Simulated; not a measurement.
BiSe3: single-point calculation

System: BiSe3 (Pm-3m, 4 atoms in the cell).
Method: DFT r2SCAN, scalar-relativistic, plane waves, PAW, no spin polarisation.

The structure was made by swapping elements on the sites of another compound; it need not be a known phase. It belongs to a series of runs on one base structure; here: Cu3Au (L1_2) type (Pm-3m, No. 221).

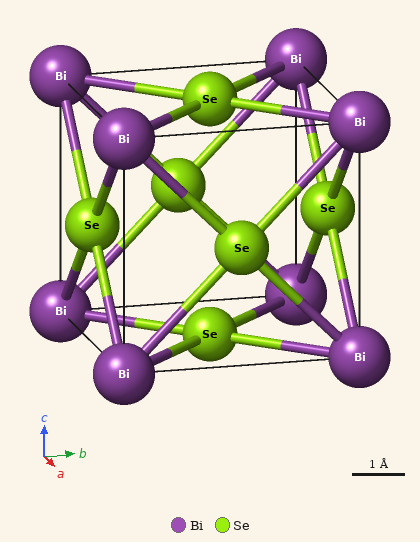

*The input geometry (ball-and-stick view of the cell of the calculation, seen slightly off an axis).*

### Input file
```yaml
crystal:
  lattice:
    - [4.7425064307, 0.0, 0.0]
    - [0.0, 4.7425064307, 0.0]
    - [0.0, 0.0, 4.7425064307]
  atoms:
    - { symbol: Bi, position: [0.0, 0.0, 0.0] }
    - { symbol: Se, position: [0.0, 0.5, 0.5] }
    - { symbol: Se, position: [0.5, 0.0, 0.5] }
    - { symbol: Se, position: [0.5, 0.5, 0.0] }
basis:
  ecutwfc: 500
kpoints:
  mp_grid: { grid: [4, 4, 4] }
hamiltonian:
  xc: r2scan
scf:
  occupations: { method: gaussian, width: 0.1 }
  lower_state_search: "off"
output:
  forces: true
  stress: true
  eigenvalues: true
```

Run on 1 thread of Intel Xeon (Granite Rapids), 192 GiB of memory available, shared host.

Launched with:
```bash
dft run input.yaml --threads 1 --pin off --max-ram 2560MiB --backend cpu --events-out ev --progress --plain --runs-dir out
```

### What the program printed
```
Engine: dft, x86_64-unknown-linux-gnu
Pseudopotentials: kind: paw
Pseudopotential: Bi, paw, valence charge 15, recommended cutoff 500 eV (meta_gga), Bi.paw
Pseudopotential: Se, paw, valence charge 16, recommended cutoff 500 eV (meta_gga), Se.paw
Functional definition: r2SCAN
  parameter k0 = 0.174
  parameter k1 = 0.065
  parameter a1 = 4.9479
  exchange = r2scan_x(k0 = k0, k1 = k1, a1 = a1)
  correlation = r2scan_c
Crystal: 4 atoms, lattice volume = 106.665 Å³
Basis set: ecut = 500 eV, 2721 PW (Γ), exchange–correlation on 144×144×144 points (64 copies of the dense FFT grid, shifted against one another)
Bands: 38, of which v1, the nominal top of the filled ones, is band 32 counted from 1 (31 counted from 0)
Symmetry: 48 space group operations
Space group: Pm-3m (ITA 221), of the structure as read, at distance tolerance 4.7e-5 Å
k-points: 10 of 64
Non-local potential: Bi, projectors of the file, l = 0: 2, l = 1: 2, l = 2: 2, l = 3: 2
Non-local potential: Se, projectors of the file, l = 0: 2, l = 1: 2, l = 2: 3, l = 3: 1
PAW form: soft (Blöchl's): semilocal exchange-correlation on the pseudo side does not see the compensation charge
PAW frozen core: Bi, regenerated for the run's functional (the file was generated under x = pbe(κ = 0.804, μ = 0.2195149727645171), c = pbe(β = 0.06672455060314922))
PAW frozen core: Se, regenerated for the run's functional (the file was generated under x = pbe(κ = 0.804, μ = 0.2195149727645171), c = pbe(β = 0.06672455060314922))
PAW one-centre angular grid: Bi, 590 points (default); XC on 160 Gauss nodes
PAW one-centre angular grid: Se, 590 points (default); XC on 160 Gauss nodes
Initial density: superposition of atomic densities (neutral atoms: chi_scale 0, normalization atom), corrected by the library's trained network
Initial wavefunctions: pseudopotential atomic-orbital guess
Functional: x = r2scan, c = r2scan; τ floored in thin density (d = 2e-4 eV/Å³)
SCF iter   1: F=-28843.050163 eV  HF=-28843.147740 eV  |F-HF|=9.76e-2  |Δ(HF+E_count)|=         —  Δρ=9.16e-3  dr2=1.57e-1  dr2_τ=6.91e-3  ethr=1.77e-3  ⟨swp⟩=7.4  Hψ=1660  notcnv=0
preconditioner: auto → Kerker (q_TF=auto, 2.499 Å⁻¹)  [metal: Δε(μ)=0.064 eV  Ē_g=9.421 eV  σ=0.100 eV  W_gap=0.34  n_scr=26 (ndim 8)  ℏωp=17.2 eV  f_vac=0.000  D(μ)=5.66/eV (n_scr^D=56)]
SCF iter   2: F=-28843.129661 eV  HF=-28843.132950 eV  |F-HF|=3.29e-3  |Δ(HF+E_count)|=   1.48e-2  Δρ=3.50e-3  dr2=1.39e-2  dr2_τ=1.37e-3  ethr=2.49e-4  ⟨swp⟩=2.0  Hψ=544  notcnv=0  defer=12
SCF iter   3: F=-28843.131210 eV  HF=-28843.132844 eV  |F-HF|=1.63e-3  |Δ(HF+E_count)|=   1.06e-4  Δρ=1.64e-3  dr2=4.20e-3  dr2_τ=4.85e-5  ethr=2.20e-5  ⟨swp⟩=1.6  Hψ=504  notcnv=0  defer=12
SCF iter   4: F=-28843.132546 eV  HF=-28843.132524 eV  |F-HF|=2.13e-5  |Δ(HF+E_count)|=   3.20e-4  Δρ=4.20e-4  dr2=1.91e-4  dr2_τ=3.87e-6  ethr=6.67e-6  ⟨swp⟩=2.0  Hψ=492  notcnv=0  defer=12
SCF iter   5: F=-28843.132600 eV  HF=-28843.132602 eV  |F-HF|=1.55e-6  |Δ(HF+E_count)|=   7.75e-5  Δρ=1.05e-4  dr2=1.87e-5  dr2_τ=1.98e-7  ethr=3.03e-7  ⟨swp⟩=2.0  Hψ=523  notcnv=0  defer=12
SCF iter   6: F=-28843.132589 eV  HF=-28843.132589 eV  |F-HF|=1.76e-8  |Δ(HF+E_count)|=   1.34e-5  Δρ=3.27e-5  dr2=1.61e-6  dr2_τ=2.37e-8  ethr=2.96e-8  ⟨swp⟩=2.0  Hψ=683  notcnv=0  defer=12
SCF iter   7: F=-28843.132588 eV  HF=-28843.132589 eV  |F-HF|=5.92e-7  |Δ(HF+E_count)|=   4.47e-7  Δρ=1.82e-5  dr2=9.82e-7  dr2_τ=9.40e-9  ethr=2.55e-9  ⟨swp⟩=2.0  Hψ=683  notcnv=0  defer=12
SCF iter   8: F=-28843.132589 eV  HF=-28843.132589 eV  |F-HF|=1.43e-8  |Δ(HF+E_count)|=   1.94e-8  Δρ=3.57e-6  dr2=3.35e-8  dr2_τ=2.86e-10  ethr=1.59e-10  ⟨swp⟩=7.9  Hψ=1587  notcnv=0
SCF 1 converged in 8 iterations: F = -28843.132589 eV  dr2 = 3.35e-8
  greatest PAW one-centre occupation: 1.000 electrons in one spin orbital (limit 2), on the Se atom at site 1 (counted from 0), in its partial waves of l = 2
```

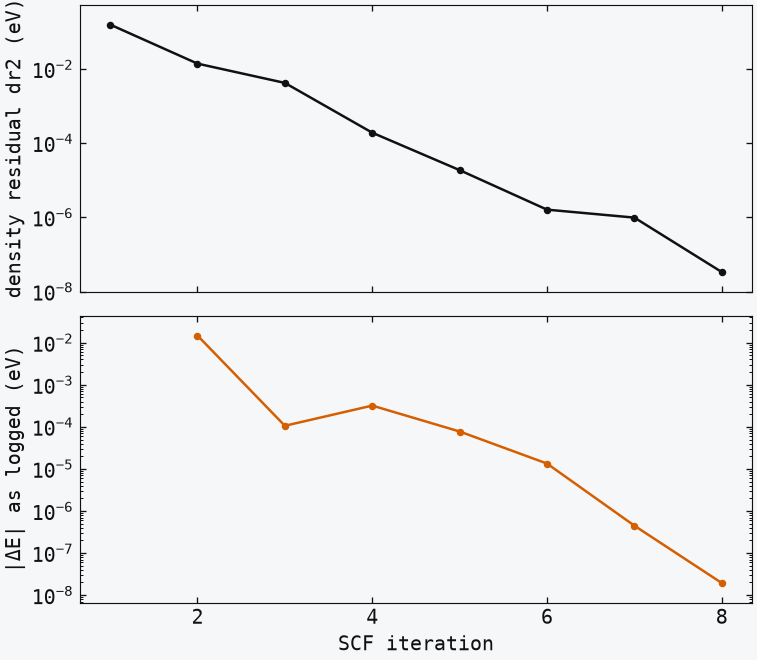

*Convergence of the self-consistent field: density residual dr2 and size of the energy change against the SCF iteration.*

The residual falls at every step.

```
SCF converged after 8 iterations
Free energy (F): -28843.132589 eV
Harris-Foulkes:  -28843.132589 eV  (|F-HF|=1.43e-8)
Internal energy: -28843.101703 eV  (E = F + TS)
E sigma→0 (E₀):  -28843.117146 eV
Entropy (-TS):   -0.030886 eV (-7.721 meV/atom)
Fermi energy:    8.641689 eV
--- Per-component energies (eV) ---
  E_band       = -1288.256886
  E_kinetic    = 644.940912
  E_local      = -8324.240674  (includes V_loc(G=0)·N_el)
  E_nonlocal   = -1219.995118
  E_hartree    = 3864.897147
  E_xc         = -429.712870
  E_vxc        = -465.278968  (∫ρ·V_xc dr)
  E_paw        = -16465.452562  (= ΣΔE_a)
  E_vpaw       = 320.395018  (= ΣTr[D̂ρ^β])
  E_aug_tail   = -0.000898  (compensation charges beyond the density's cutoff)
  E_vtau       = 26.124916  (kinetic-family band-sum trace: ∫τ·v_τ [+ j·A + Jᵃ·Aᵃ] dr)
  E_ewald      = -6909.118877
  E_core_change = -4.418764  (= ΣΔE_core)
  E_smearing   = -0.030886  (= −TS)
  E_closure    = 0.000000  (closes the sum)
  Σ components = -28843.132589   (vs F -28843.132589, Δ=0.00e0)
--- Forces (eV/Å), atoms counted from 1 ---
  atom   1  Bi    -0.00000000    -0.00000000     0.00000000
  atom   2  Se     0.00000000    -0.00000000    -0.00000000
  atom   3  Se     0.00000000    -0.00000000    -0.00000000
  atom   4  Se     0.00000000     0.00000000     0.00000000
  max |Σ_I F_I| component: 1.37e-29 eV/Å
--- Stress (GPa, compression-positive) ---
       -6.400866      -0.000000       0.000000
       -0.000000      -6.400866       0.000000
        0.000000       0.000000      -6.400866
  P = ⅓ Tr σ = -6.4009 GPa (-64.009 kbar)
--- Band table (eV; the first three rows and the last of 10) ---
  k-point 0: bands = ["-39.9494", "-39.9470", "-39.9470", "-39.9240", "-39.9240", "-39.9240", "-39.9188", "-39.9188", "-39.9188", "-39.8456", "-39.8456", "-39.8456", "-39.8450", "-39.8450", "-39.8424", "-15.6659", "-15.6659", "-15.6569", "-15.6569", "-15.6569", "-6.0684", "-3.2706", "-3.2706", "-1.4191", "4.0954", "4.0954", "4.0954", "7.6519", "7.6519", "7.6519", "8.6792", "8.6792", "8.6792", "12.1756", "12.1756", "12.1756", "14.0704", "14.0704"]
  k-point 1: bands = ["-39.9491", "-39.9473", "-39.9470", "-39.9240", "-39.9232", "-39.9232", "-39.9196", "-39.9196", "-39.9188", "-39.8456", "-39.8456", "-39.8456", "-39.8450", "-39.8447", "-39.8427", "-15.6655", "-15.6634", "-15.6579", "-15.6579", "-15.6568", "-5.7483", "-3.7457", "-3.2500", "-1.6671", "4.4896", "4.4896", "5.2393", "7.0707", "7.0707", "7.2230", "8.0634", "8.6004", "8.6004", "10.5461", "11.4041", "11.4041", "15.0825", "15.4680"]
  k-point 2: bands = ["-39.9486", "-39.9478", "-39.9470", "-39.9240", "-39.9214", "-39.9214", "-39.9214", "-39.9214", "-39.9188", "-39.8456", "-39.8456", "-39.8456", "-39.8450", "-39.8442", "-39.8433", "-15.6651", "-15.6610", "-15.6589", "-15.6589", "-15.6568", "-4.9898", "-4.7038", "-3.2291", "-1.7866", "5.5023", "5.5023", "5.7114", "5.7114", "6.8676", "7.1406", "7.4466", "8.5632", "8.9421", "8.9421", "10.6116", "10.6116", "16.7772", "17.1699"]
  k-point 9: bands = ["-39.9478", "-39.9478", "-39.9478", "-39.9218", "-39.9218", "-39.9218", "-39.9210", "-39.9210", "-39.9210", "-39.8465", "-39.8451", "-39.8451", "-39.8441", "-39.8441", "-39.8441", "-15.6617", "-15.6617", "-15.6617", "-15.6578", "-15.6578", "-4.0100", "-4.0100", "-4.0100", "-2.2682", "3.3411", "3.3411", "3.3411", "3.6079", "9.4791", "9.4791", "9.4791", "9.6980", "9.6980", "12.2867", "12.2867", "12.2867", "16.8542", "16.8542"]
```

### Key numbers

| quantity | value |
| --- | --- |
| outcome | converged |
| space group (tolerance 0.01 Å) | Pm-3m (221) |
| electrons treated | 63 |
| free energy | −28843.1326 eV |
| Fermi energy | 8.642 eV |
| gap on the k-point mesh | none (metallic) |
| pressure | −6.40 GPa |
| largest force (length of the vector) | under 0.001 eV/Å |
| wall time | 3.7 s |
| peak memory | 0.6 GiB |

Spin–orbit coupling is left out, which matters for Bi. The cell is under a tension of 6.4 GPa at this level, so it is not at its volume of zero pressure.
